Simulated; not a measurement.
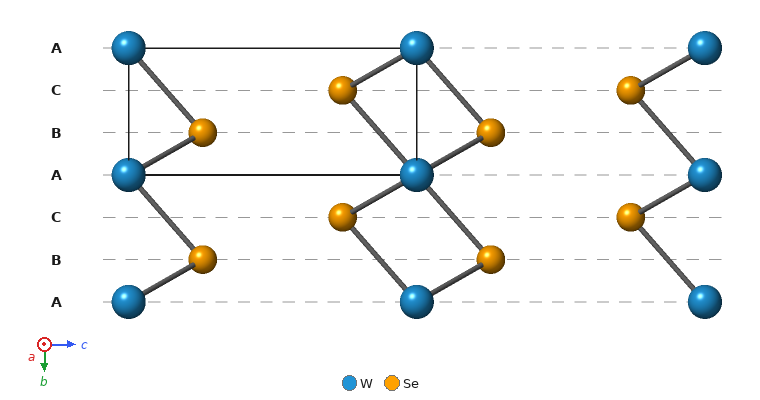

The picture looks along a close-packed row of the hexagonal mesh; c points to the right. The dashed lines mark the three columns A (0, 0), B (1/3, 2/3) and C (2/3, 1/3). The sequence starts with the first layer at or above the cell's origin.

WSe2. Coordinates: the input geometry of an electronic-structure calculation (not necessarily at equilibrium); the starting structure was generated, so it need not be a known form of this composition.

> List the layers of one repeat.

W(A) – Se(B) – Se(C) (three layers in 6.52 Å).

> How are the Se layers alone stacked?

Se layers alone: BC, the hexagonal close-packed type.

> Which positions between or in the Se layers do the other atoms fill?

W: one octahedral site, counted in one hexagonal cell. One of the two gaps between Se layers is empty, 3.17 Å wide.

> What short polytype symbol fits?

Polytype symbol 1T, the symbol of a layered MX2 polytype (number of slabs in the repeat and lattice).

Time and hardware: the HSE06 single point behind this (3 atoms in its input) needed 26 s of wall time on 4 threads (processor not recorded). Launch command: `dft run input.yaml --threads 4 --pin off --max-ram 3686MiB --backend cpu --events-out ev --progress --plain --runs-dir out`. The program was a development build.
